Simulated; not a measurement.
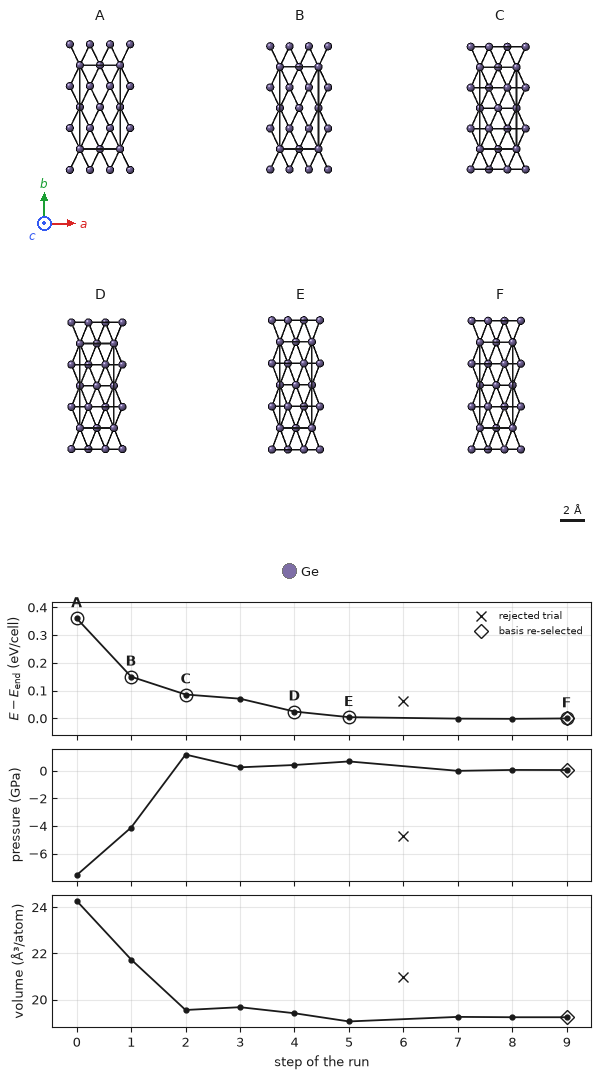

Frames of a relaxation of crystalline Ge (a generated structure, set up in Fddd) (coarse preliminary run), marked on the history of the run. Style: ball-and-stick. Shown: the conventional cell (4 times the calculation's cell), along the c axis. Lengths and directions refer to the drawn axes.

Method: DFT PBE, scalar-relativistic, plane waves, PAW.

The input:
```yaml
crystal:
  lattice:
    - [0.0, 3.60445875, 3.89305903]
    - [1.73031097, 0.0, 3.89305903]
    - [1.73031097, 3.60445875, 0.0]
  atoms:
    - { symbol: Ge, position: [0.25, 0.25, 0.25] }
    - { symbol: Ge, position: [0.0, 0.0, 0.0] }
basis:
  ecutwfc: 420
kpoints:
  mp_grid: { grid: [6, 6, 6] }
hamiltonian:
  xc: pbe
scf:
  occupations: { method: gaussian, width: 0.1 }
  lower_state_search: "off"
output:
  forces: true
  stress: true
  eigenvalues: true
relax:
  adjacent_minimum: "off"
  f_tol: 0.04
  max_steps: 70
  cell: { stress_tol: 0.4 }
```

Run as
```bash
dft run input.yaml --threads 1 --pin off --max-ram 2560MiB --backend cpu --events-out ev --progress --plain --runs-dir out
```

Question: Describe the path.

Answer: The energy falls by 0.361 eV per cell of the calculation in 7 accepted moves (9 points after the start). All forces vanish by symmetry, so only the cell relaxes. The pressure goes from −7.56 to 0.06 GPa. The line search rejected the trial step at point 6 of the run, counted from 0. At 1 point the geometry stayed and the basis and grid were re-selected for the new cell (energy shift of 1.4 meV per cell of the calculation at most each time). No atom moves by more than 0.005 Å relative to the cell. Cell: a 3.461 → 2.821 Å (−18.5 %), b 7.209 → 7.377 Å (+2.3 %), c 7.786 → 7.395 Å (−5.0 %). Volume −20.8 %. Among the contacts that change: Ge1–Ge1 3.461 → 2.821 Å, Ge1–Ge2 2.790 → 2.705 Å. Bond angles that change, for instance: Ge2–Ge1–Ge2 143.9° → 149.8°, Ge2–Ge1–Ge2 99.5° → 94.0°, Ge2–Ge1–Ge2 91.5° → 93.8°. The space group (tolerance 0.01 Å) goes from Fddd (No. 70) to I4_1/amd (No. 141). Cost: 59 s on 1 thread of Intel(R) Xeon(R) Processor @ 2.50GHz (Skylake/Cascade Lake) (shared host), peak memory 0.37 GiB. Energy changes below include the shifts from bases selected anew. From step 0 to 1: volume −10.5 %, energy −0.210 eV per cell of the calculation. From step 1 to 2: volume −10.1 %, energy −64.2 meV per cell of the calculation. From step 2 to 4: volume −0.7 %, energy −61.5 meV per cell of the calculation. From step 4 to 5: volume −1.8 %, energy −20.2 meV per cell of the calculation. From step 5 to 9: volume +1.0 %, energy −4.6 meV per cell of the calculation.

| step | E − E(0), meV/atom | pressure, GPa | volume, Å³/atom | note |
| --- | --- | --- | --- | --- |
| 0 | 0.00 | -7.56 | 24.280 |  |
| 1 | -105.17 | -4.10 | 21.738 |  |
| 2 | -137.28 | 1.18 | 19.550 |  |
| 3 | -144.85 | 0.26 | 19.671 |  |
| 4 | -168.01 | 0.43 | 19.409 |  |
| 5 | -178.11 | 0.69 | 19.054 |  |
| 6 | -148.19 | -4.70 | 20.994 | rejected |
| 7 | -180.75 | 0.00 | 19.251 |  |
| 8 | -181.11 | 0.07 | 19.236 |  |
| 9 | -180.39 | 0.06 | 19.236 | same geometry, new basis |
